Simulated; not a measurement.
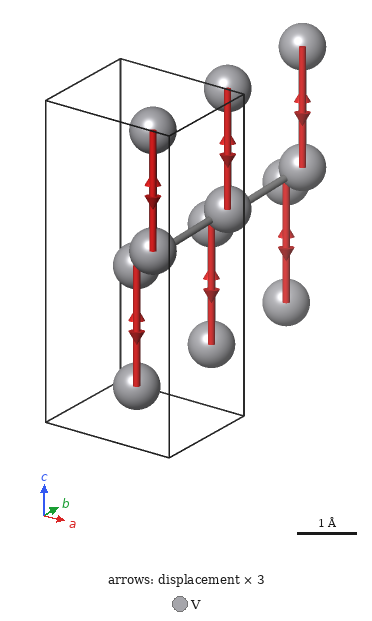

This is a relaxation of a crystal of V (built on the lonsdaleite_194 type) (coarse preliminary run). The starting structure is drawn; red arrows show the displacements (the part carried along by the change of the cell is left out), 3 times their true length.

Style: ball-and-stick. Shown: the cell of the calculation, repeated 1 × 3 × 1 with one cell outlined, slightly off an axis.

Case: lonsdaleite type (P6_3/mmc, No. 194).

All numbers below come from an electronic-structure code, DFT PBEsol, scalar-relativistic, plane waves, PAW. (plane-wave cutoff 420 eV; k-point mesh 6 × 6 × 4; occupations gaussian; smearing width 0.1 eV; no spin polarisation; cell and atoms relaxed; force threshold 0.04 eV/Å; at most 70 steps)

### Describe the change and its energy.

The largest moves relative to the cell, 0.46 Å, are those of V atoms. Cell: a = b 3.406 → 2.755 Å (−19.1 %), c 5.619 → 8.161 Å (+45.2 %). Volume −5.0 %. Among the contacts that change: V–V 3.406 → 2.755 Å, V–V 2.088 → 2.515 Å, V–V 2.107 → 2.133 Å. The space group stays P6_3/mmc (No. 194). The energy falls by 2232 meV per atom in 18 accepted moves (23 points after the start). The largest force component goes from 0.81 to 0.0027 eV/Å. The pressure goes from 21.00 to 0.04 GPa. The line search rejected the trial steps at points 11, 19 of the run, counted from 0. The SCF was repeated 3 times at an unchanged geometry on a basis and grid sized afresh for the cell, which shifted the energy by 117 meV per atom at most. The run took about 50 core-seconds on a shared host.
